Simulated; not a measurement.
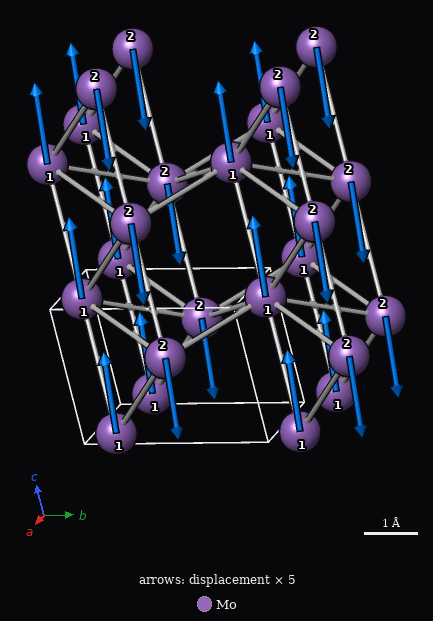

This is a relaxation of a crystal of Mo (built on the Bi_12 type) (coarse preliminary run). The starting structure is drawn; blue arrows show the displacements (the part carried along by the change of the cell is left out), 5 times their true length.

Style: ball-and-stick. Shown: the cell of the calculation, repeated 2 × 2 × 3 with one cell outlined, from a free direction.

Case: Bi type (C2/m, No. 12).

Level of theory: DFT PBE, scalar-relativistic, plane waves, PAW. (plane-wave cutoff 420 eV; k-point mesh 6 × 6 × 8; occupations gaussian; smearing width 0.1 eV; no spin polarisation; cell and atoms relaxed; force threshold 0.04 eV/Å; at most 70 steps)

> Describe the change and its energy.

The largest moves relative to the cell, 0.32 Å, are those of Mo1 and Mo2. Mo1 goes along +c. The drawn cell changes as follows: a = b 3.616 → 3.154 Å (−12.8 %), c 2.638 → 3.177 Å (+20.4 %), α 104.9° → 90.0°, β 104.9° → 90.0°, γ 85.0° → 90.0°; the volume changes by −1.9 %. Some distances before and after: Mo1–Mo2 3.757 → 2.739 Å, Mo1–Mo1 2.638 → 3.177 Å, Mo1–Mo2 (another image) 3.069 → 2.738 Å, Mo1–Mo2 (another image) 3.013 → 2.741 Å. New near contacts form: Mo1–Mo2 (3.76 → 2.74 Å). Among the angles between lasting bonds that change: Mo2–Mo1–Mo2 148.9° → 109.1°, Mo2–Mo1–Mo2 144.6° → 109.1°, Mo2–Mo1–Mo2 156.1° → 180.0°. The space group (tolerance 0.01 Å) goes from C2/m (No. 12) to I4/mmm (No. 139). After 11 accepted moves (13 points after the start) the energy has fallen by 1.736 eV per cell of the calculation. Largest force component: 0.71 eV/Å at the start, 0.0046 eV/Å at the end. Pressure: 10.93 GPa at the start and −0.07 GPa at the end. At 2 points the geometry stayed and the basis and grid were re-selected for the new cell (energy shift of 90.4 meV per cell of the calculation at most each time). The run took of the order of 40 core-seconds on a shared host.
